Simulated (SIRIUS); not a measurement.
System: Hf (space group Pm-3m).

Method: all-electron LAPW DFT, no spin polarisation; energies at scaled volumes of the given cell, shape and fractions fixed, counted from the fit's minimum, third-order Birch-Murnaghan fit (SIRIUS 7.12.0). All runs: no spin polarisation.

- k mesh: 9×9×9
- occupations: Fermi–Dirac
- smearing width: 0.05 eV
- potentials: all electron FP LAPW

What does the calculation give for the energy against volume, with one curve for each functional? The cases: RPBE; BLYP; WC; revPBE; PBEsol.

The fitted equilibrium volumes, smallest first, are PBEsol 23.516, WC 23.604, revPBE 25.309, RPBE 25.526, BLYP 25.722 Å³/atom. The fitted bulk moduli, smallest first, are RPBE 72.3, BLYP 72.7, revPBE 73.2, PBEsol 80.9, WC 81.4 GPa.

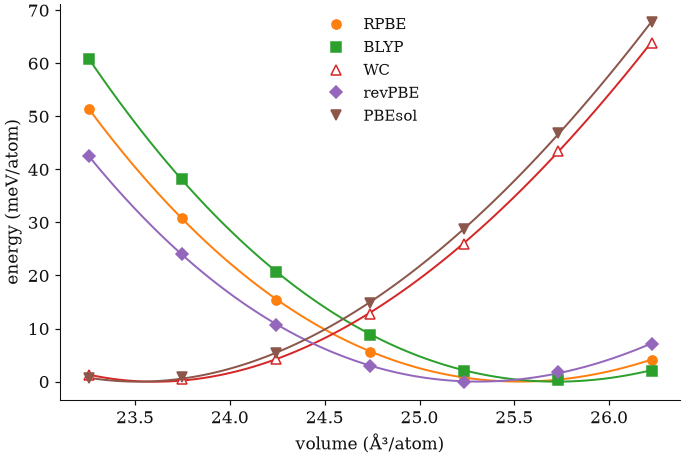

Time and hardware: 5 timed runs behind this took 3.9 to 4.5 min of wall time each (median 4.3 min), on one thread of Arm Neoverse V2. The hosts were shared, so the times are rough.
